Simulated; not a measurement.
A series of calculations on H$_{6}$C$_{2}$O

Part 1: Relaxation

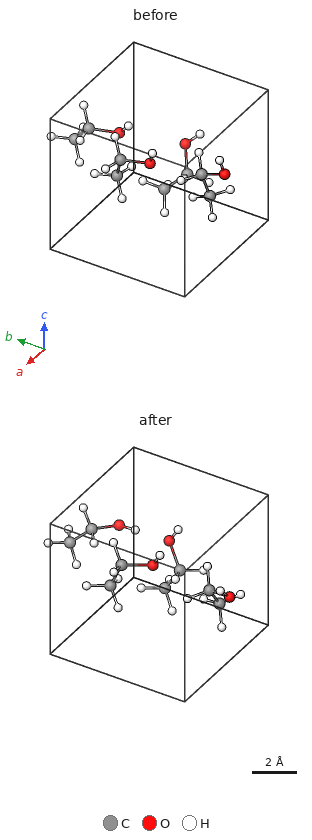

The structure of an amorphous cell of composition H6C2O before (top) and after (bottom) a relaxation, at one scale.

Style: ball-and-stick. Shown: the cell of the calculation, from a free direction.

The cell holds 4 CH3CH2OH. The run prepares the start of a later molecular dynamics calculation, from a guessed geometry.

Level of theory: DFT PBE, scalar-relativistic, plane waves, PAW. Settings: plane-wave cutoff 420 eV; k-point mesh 1 × 1 × 1; occupations fermi dirac; smearing width 0.02 eV; no spin polarisation; atoms relaxed in a fixed cell; force threshold 0.3 eV/Å; at most 15 steps.

Question: What changed between the two?

Answer: The energy falls by 35.8 meV per atom in 10 geometry steps. The largest force component goes from 0.64 to 0.2 eV/Å. The forces were under the threshold at step 1 (counted from 0), but the run went on from there. The largest move is that of an H atom, 1.29 Å roughly along +b. Largest moves by element: H 1.29 Å, O 1.04 Å, C 0.64 Å. The lattice vectors keep their values. Near-neighbour distances that change, for instance: C–O 1.427 → 1.449 Å, H–O 0.971 → 0.988 Å, C–H 1.099 → 1.112 Å, C–H 1.092 → 1.098 Å. Bond angles that change, for instance: C–O–H 107.7° → 111.2°, C–C–O 107.1° → 109.6°.

Limits of the set-up: the program's low-accuracy preset was used; the periodic images lie only 7.3 Å apart, so the values are limited by the cell's size.

Part 2: Dynamics

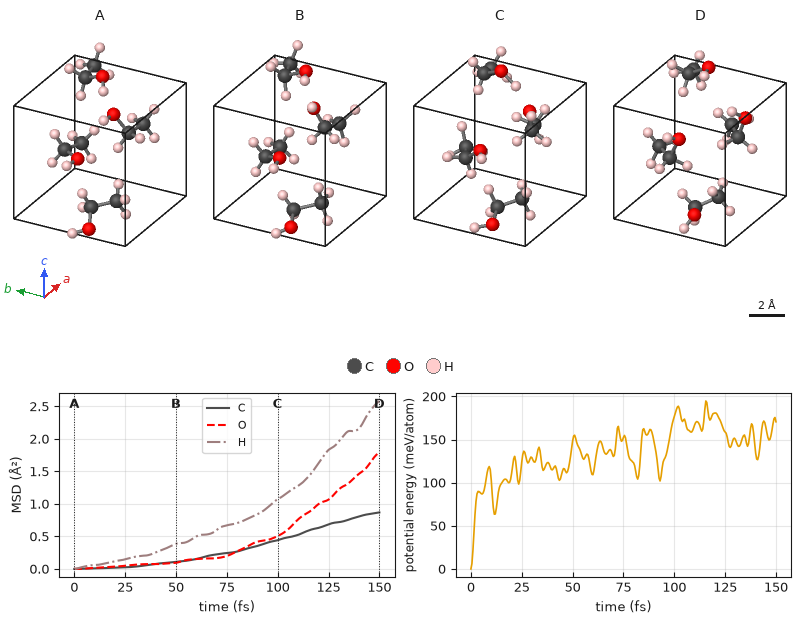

A Born-Oppenheimer molecular dynamics run of a periodic cell with 4 CH3CH2OH at 0.789 g/cm³, 150 fs long. Frames (A at 0 fs, B at 50 fs, C at 100 fs, D at 150 fs) and the history of the run. A ball-and-stick model of the simulation cell, seen from a free direction. Atoms that leave the cell re-enter on the other side.

Theory: DFT PBE, scalar-relativistic, plane waves, PAW. Set-up: plane-wave cutoff 420 eV; k-point mesh 1 × 1 × 1; Fermi-Dirac smearing 0.02 eV; low-accuracy preset; Langevin thermostat (NVT); set temperature 1500 K; time step 0.5 fs; friction 0.02 per fs.

### What happens in this trajectory?

Root-mean-square distances from the starting positions over the second half, with the common drift of all atoms taken out: H 1.21 Å, O 0.93 Å, C 0.75 Å. The heavy atoms stay within a fraction of a molecule's size of their starting places; so short a run doesn't tell a liquid from a solid. Over the second half the temperature averages 1572 K (spread ±157 K). The potential energy in the second half lies on average 154 meV per atom above the first frame.

Limits of the set-up: the program's low-accuracy preset was used; the periodic images lie only 7.3 Å apart, so the values are limited by the cell's size.

The run took 5.9 min on 1 thread of Intel(R) Xeon(R) 6975P-C (Granite Rapids), with other jobs on the host, peak memory 0.46 GiB.

Part 3: Dynamics

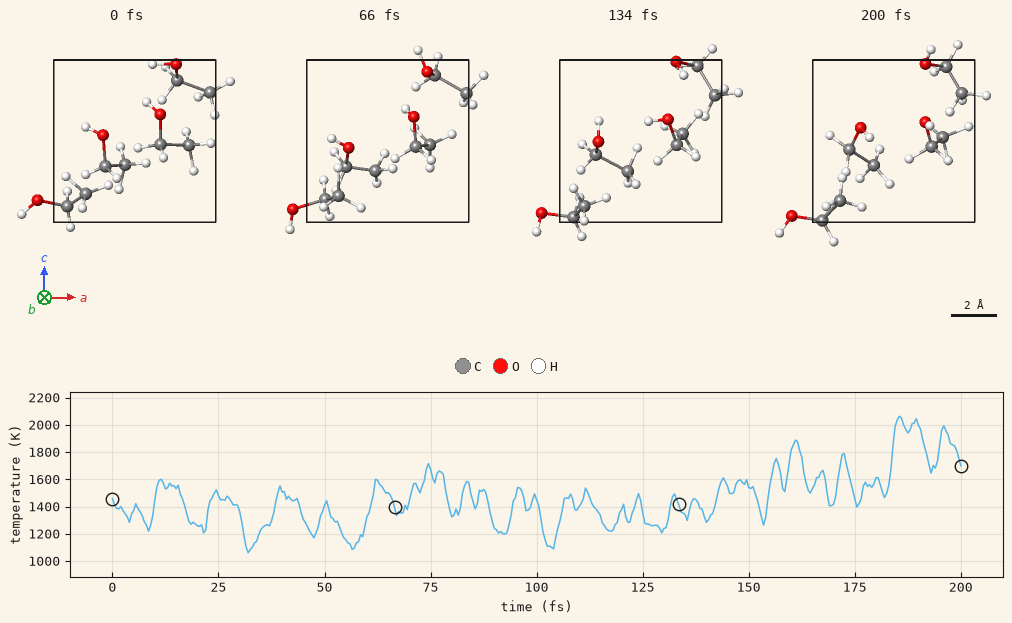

A Born-Oppenheimer molecular dynamics run of a periodic cell with 4 CH3CH2OH at 0.789 g/cm³, 200 fs long. It starts from the last geometry of an earlier run, with fresh velocities. Frames and the history of the run. A ball-and-stick model of the simulation cell, seen along the b axis. Atoms that leave the cell re-enter on the other side.

Level of theory: DFT PBE, scalar-relativistic, plane waves, PAW. Set-up: plane-wave cutoff 420 eV; k-point mesh 1 × 1 × 1; Fermi-Dirac smearing 0.02 eV; low-accuracy preset; Langevin thermostat (NVT); set temperature 1500 K; time step 0.5 fs; friction 0.01 per fs.

Describe the run.

Answer. In the second half of the run the atoms are, in the root-mean-square, this far from where they began (common drift taken out): H 1.37 Å, O 0.79 Å, C 0.75 Å. The heavy atoms stay within a fraction of a molecule's size of their starting places, while the hydrogen atoms travel further, as molecules turn; so short a run doesn't tell a liquid from a solid. Over the second half the temperature averages 1527 K (spread ±224 K). The potential energy in the second half lies on average 13.5 meV per atom above the first frame.

Limits of the set-up: the program's low-accuracy preset was used; the periodic images lie only 7.3 Å apart, so the values are limited by the cell's size.
